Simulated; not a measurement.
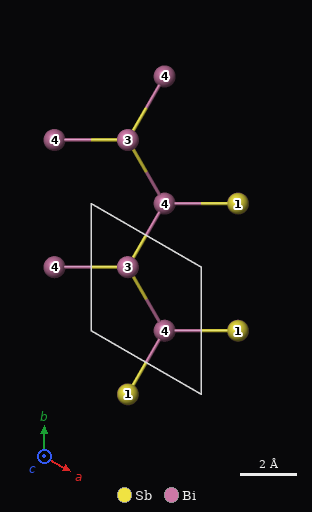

This is the input geometry for a relaxation of a crystal of BiSb (a generated structure, set up in P6_3mc). The picture is a ball-and-stick view of the cell of the calculation, repeated 1 × 2 × 1 with one cell outlined, seen along the c axis.

Case: cell and atoms relaxed from a first guess.

Method: DFT, PBE, PAW with the program's default frozen-core files, scalar-relativistic.

Input file:
```yaml
crystal:
  lattice:
    - [4.5558582445, 0.0, 0.0]
    - [-2.2779291223, 3.9454889758, 0.0]
    - [0.0, 0.0, 7.4260489385]
  atoms:
    - { symbol: Sb, position: [0.3333333333, 0.6666666667, 0.0] }
    - { symbol: Sb, position: [0.6666666667, 0.3333333333, 0.5] }
    - { symbol: Bi, position: [0.3333333333, 0.6666666667, 0.376] }
    - { symbol: Bi, position: [0.6666666667, 0.3333333333, 0.876] }
kpoints:
  mp_grid: { grid: [9, 9, 5] }
scf:
  occupations: { method: fermi_dirac, width: 0.08 }
hamiltonian:
  xc: pbe
  pseudopotentials: { kind: paw }
output:
  forces: true
  stress: true
relax:
  f_tol: 0.005
  max_steps: 80
  cell: {}
```

### Where does the relaxation end?

The largest moves relative to the cell, 0.20 Å, are those of Sb1, Sb2, Bi3 and Bi4. Bi4 goes along +c. Largest moves by element: Bi 0.20 Å, Sb 0.20 Å. The volume changes by +28.1 %, with a = b 4.556 → 5.360 Å (+17.6 %), c 7.426 → 6.873 Å (−7.5 %). Among the contacts that change: Sb1–Bi4 2.787 → 3.127 Å, Sb1–Bi3 2.792 → 2.989 Å. Bond angles that change, for instance: Bi3–Sb1–Bi4 109.3° → 98.2°, Sb1–Bi3–Sb2 109.3° → 98.2°, Bi4–Sb1–Bi4 109.6° → 118.0°. The space group stays P6_3mc (No. 186). Over 11 accepted moves (13 points after the start) the energy falls by 581 meV per atom. Largest force component: 0.18 eV/Å at the start, 0.0005 eV/Å at the end. Pressure: 18.74 GPa at the start and 0.00 GPa at the end. At 2 points the geometry stayed and the basis and grid were re-selected for the new cell (energy shift of 16.0 meV per atom at most each time). The run took roughly 4 core-minutes on a shared host.

History of the run:

```
step  E − E(0), meV/atom  largest force component, eV/Å  pressure, GPa  volume, Å³/atom                      note
   0                0.00                         0.1757          18.74           33.371                          
   1             -394.87                         0.0295           7.63           38.378                          
   2             -522.36                         0.0096           1.98           42.762                          
   3             -539.71                         0.0387           0.06           44.656                          
   4             -544.27                         0.0549          -0.60           45.058                          
   5             -550.20                         0.0012          -1.24           44.742                          
   6             -555.69                         0.0909          -0.62           43.716                          
   7             -560.75                         0.0419          -0.18           42.141                          
   8             -561.19                         0.0005           0.00           42.081                          
   9             -577.17                         0.0034           0.76           42.081  same geometry, new basis
  10             -580.06                         0.0547           0.13           42.478                          
  11             -580.40                         0.0080          -0.01           42.746                          
  12             -580.41                         0.0005           0.00           42.746                          
  13             -580.50                         0.0005           0.00           42.746  same geometry, new basis
```

Final geometry:

```
CELL_PARAMETERS angstrom
5.35984 0.00000 0.00000
-2.67992 4.64176 0.00000
0.00000 0.00000 6.87259
ATOMIC_POSITIONS crystal
Sb 0.33333 0.66667 0.97053
Sb 0.66667 0.33333 0.47053
Bi 0.33333 0.66667 0.40547
Bi 0.66667 0.33333 0.90547
```

After the run, drawn alike:

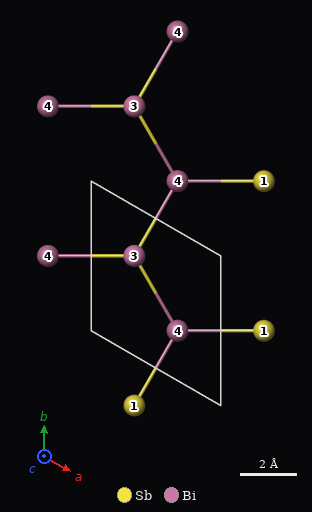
